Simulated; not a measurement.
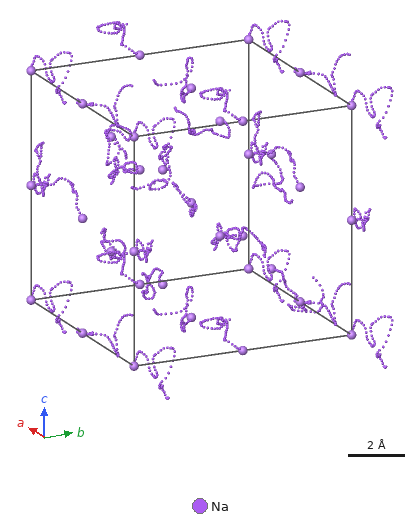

A Born-Oppenheimer molecular dynamics run of a 16-atom cell of Na, 500 fs long. The cell was cut from the bcc crystal. Dots mark each atom's position at evenly spaced times, in the colour of its element; spheres stand at the starting positions. Seen from a free direction in the simulation cell.

Method: DFT LDA, scalar-relativistic, plane waves, PAW. Run with plane-wave cutoff 420 eV; k-point mesh 1 × 1 × 1; Fermi-Dirac smearing 0.16 eV; low-accuracy preset; volume 1.05 times that of the reference cell; Langevin thermostat (NVT); set temperature 1800 K; time step 2 fs; friction 0.02 per fs.

**How do the atoms move?**

Root-mean-square distances from the starting positions over the second half, with the common drift of all atoms taken out: Na 1.69 Å. That is a large part of the typical shortest distance between atoms in the first frame, about 3.7 Å and still growing: the atoms leave their places as in a liquid, so the crystal loses its order.

Limits of the set-up: the k-point mesh may be coarse for a cell with partly filled bands; the program's low-accuracy preset was used.

The run took of the order of 7 core-minutes on a shared host.
